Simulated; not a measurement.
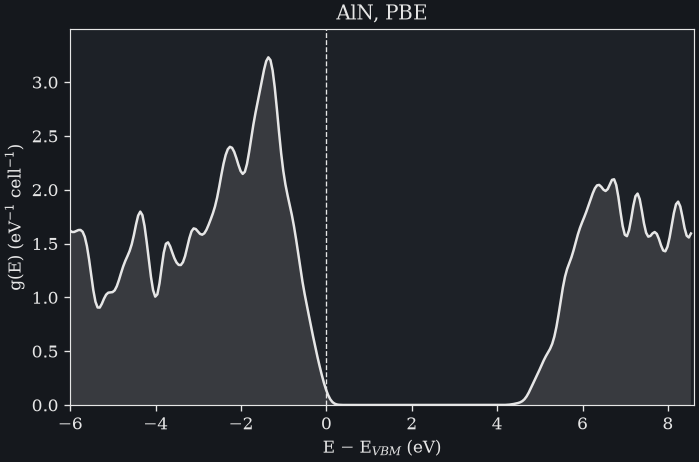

What does this figure show?

Density of states of AlN, space group Cmcm, 4 atoms in the cell, NiAs type, uniaxial (x) strain +5.5%. Level of theory: DFT, PBE, plane waves, PAW, no spin polarisation, 12×12×6 k mesh, 420 eV cutoff. Energies are counted from the top of the valence band. The curve is built from the levels of the k mesh with Gaussians 0.3 eV wide, which also blur the band edges.

There is a gap; over the k points computed it is 4.47 eV (direct among those points). Within the window shown, the tallest peak of the filled states lies 1.4 eV under the valence-band top, at about 3.2 states per eV and cell.

Time and hardware: the PBE single point behind this (4 atoms in its input) took 3.1 s on 4 threads (processor not recorded). The program was a development build.
